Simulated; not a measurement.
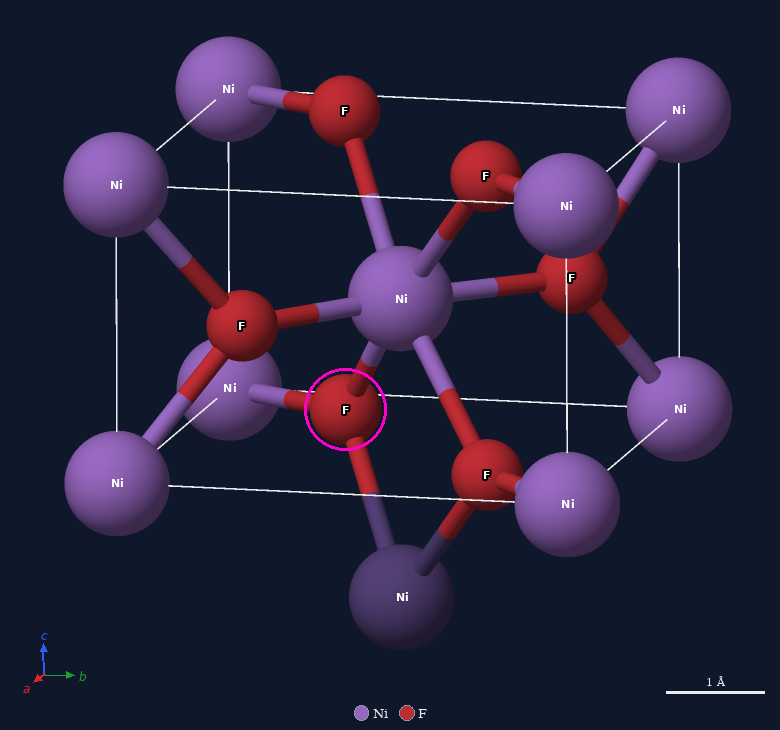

Structure drawing (ball-and-stick), viewed slightly off an axis. Thin lines show the unit cell, with boundary atoms drawn in all their periodic places. The neighbours of the ringed atom that lie outside the box are added in fainter colours.

Lattice: a = 4.78 Å, b = 4.77 Å, c = 3.15 Å, α = 89.66°, β = 89.14°, γ = 90.00°.

**What is the formula unit?**

NiF$_{2}$. The cell holds 2 Ni, 4 F, counting shared atoms by their share.

**What element is marked by the ring, and how is it coordinated?**

It is a fluorine atom, bonded to three Ni at about 1.9 to 2.3 Å.

**Give the coordination environment of Ni.**

Each Ni has six F in a distorted octahedral arrangement at about 1.6 to 2.3 Å.

**Describe the connectivity.**

The bonds build a three-dimensional framework.

The geometry is that of a known structure type with the cell strained and the atoms shaken on purpose, without relaxation. A calculation with the program used it as input.

At this level of theory the cell isn't at rest (force components up to 5.5 eV/Å), so its distances can differ from those at equilibrium, the more so the softer the solid.

Time and hardware: the run behind this (6 atoms in its input) took 34 s of wall time on 2 threads (processor not recorded). The program was a development build.
